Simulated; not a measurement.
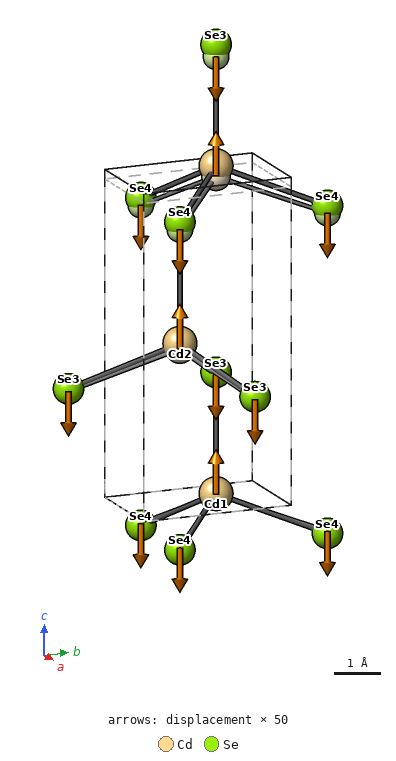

Crystalline CdSe (built on the wurtzite type) at its r2SCAN-relaxed geometry, drawn pale, and a changed version of it, drawn solid. The orange arrows show how the atoms are displaced (without the part that the change of the cell carries along), magnified 50 times. The picture is a ball-and-stick view of the cell of the calculation, seen slightly off an axis.

Level of theory: DFT, PBE, plane waves, PAW. (plane-wave cutoff 420 eV; k-point mesh 12 × 12 × 4; occupations fermi dirac; smearing width 0.02 eV; no spin polarisation)

> Describe the change and its computed effect.

The cell is strained by +3.0 % along c and none across it (volume +3.0 %). The atoms were relaxed with r2SCAN under that strain, and this is a single point on that geometry. Near-neighbour distances before and after: Cd–Se 2.657 → 2.678 to 2.699 Å. The space group stays P6_3mc (No. 186). It lowers the energy by 1.8 meV per atom. The pressure goes from 1.4 to 0.0 GPa. The principal stresses (compression positive) are −0.8 GPa along c and 0.4 GPa across it. The forces stay under 0.01 eV/Å.

Time and hardware: two timed runs behind this (PBE single point; inputs of 4 atoms) took 11 s of wall time each, on 2 threads of AMD EPYC 7R13 (Zen 3). Launch command: `dft run input.yaml --threads 2 --pin off --max-ram 29491MiB --backend cpu --events-out ev --progress --plain --runs-dir out`. The hosts were shared with other jobs. The program was a development build.
